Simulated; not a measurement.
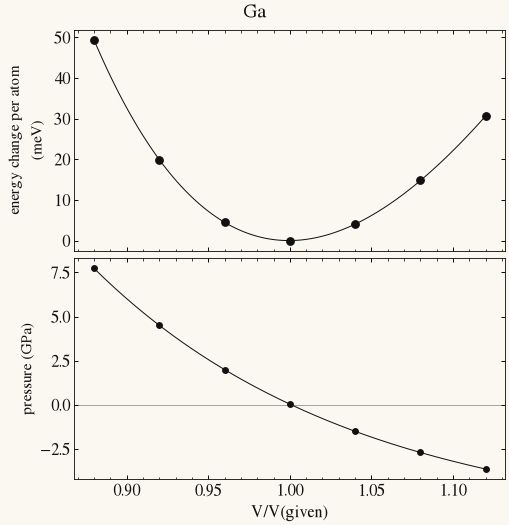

The picture above shows the energy change per atom and pressure against V/V(given) for Ga, space group Im-3m (No. 229).

Cell as given: a = 2.947 Å, b = 2.947 Å, c = 2.947 Å, α = 109.47°, β = 109.47°, γ = 109.47°; 1 atom.

Computed with an electronic-structure code: plane-wave DFT, scalar-relativistic PAW made under PBE with cores redone for the functional, no dispersion; the given relaxed cell is scaled uniformly, energy at zero smearing counts from the unscaled cell, pressure at the given Fermi-Dirac smearing is positive in compression. Level: revPBE, no spin polarisation.

wave cutoff 420 eV; smearing width 0.1 eV; k mesh 15×15×15.

V(given) is 19.70 Å³/atom.

Question: How stiff is the solid, and where is its volume at rest?

Answer: A third-order Birch–Murnaghan fit gives V0 = 19.68 Å³/atom, B0 = 43.3 GPa and B′ = 5.2.

Question: Read off the course of the pressure.

Answer: It falls from 7.73 GPa at V/V(given) 0.88 to −3.65 GPa at 1.12, and changes sign near 1.00.

Timing: 7 timed runs behind this (revPBE equation of state) took 0.83 to 1.1 s of wall time each (median 1 s), on 2 threads of Arm Neoverse V1. The hosts were shared, so the times are rough. The program was a development build.
